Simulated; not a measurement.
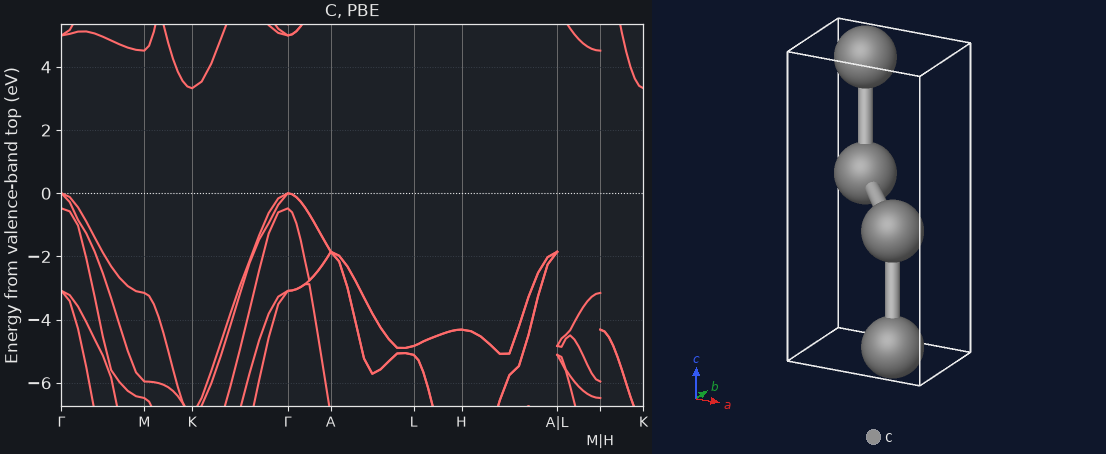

Band structure, beside the structure. Energies are counted from the top of the valence band.

System: hexagonal-diamond (lonsdaleite-type) C, space group P6_3/mmc, 4 atoms in the cell, relaxed with r2SCAN.

```xyz
4
Lattice="2.5032 0.0000 0.0000 -1.2516 2.1678 0.0000 0.0000 0.0000 4.1689" Properties=species:S:1:pos:R:3 pbc="T T T"
C     0.0000    1.4452    0.0010
C     1.2516    0.7226    2.0854
C     0.0000    1.4452    1.5624
C     1.2516    0.7226    3.6468
```

Method: PBE, built-in PAW set, no spin polarisation, no spin-orbit coupling, 12×12×6 k mesh, 420 eV cutoff, Fermi-Dirac smearing of 0.02 eV.

What does the band structure say about the gap?

A wide-gap semiconductor or insulator. The gap along this path is 3.32 eV and indirect, from the valence-band top at Γ to the conduction-band bottom at K; the smallest direct gap is 5.00 eV, at Γ.

How many bands meet at the valence-band top?

Two bands meet at the valence-band top at Γ: it is doubly degenerate (spin aside).

LDA, GGA and most meta-GGA functionals understate gaps. The cell is at 4 GPa in this functional.

The PBE band structure behind this (4 atoms in its input) took 1.9 s of wall time on 2 threads (processor not recorded). The command was `dft run input.yaml --threads 2 --pin off --max-ram 2211MiB --backend cpu --events-out ev --progress --plain --runs-dir out`. The program was a development build.
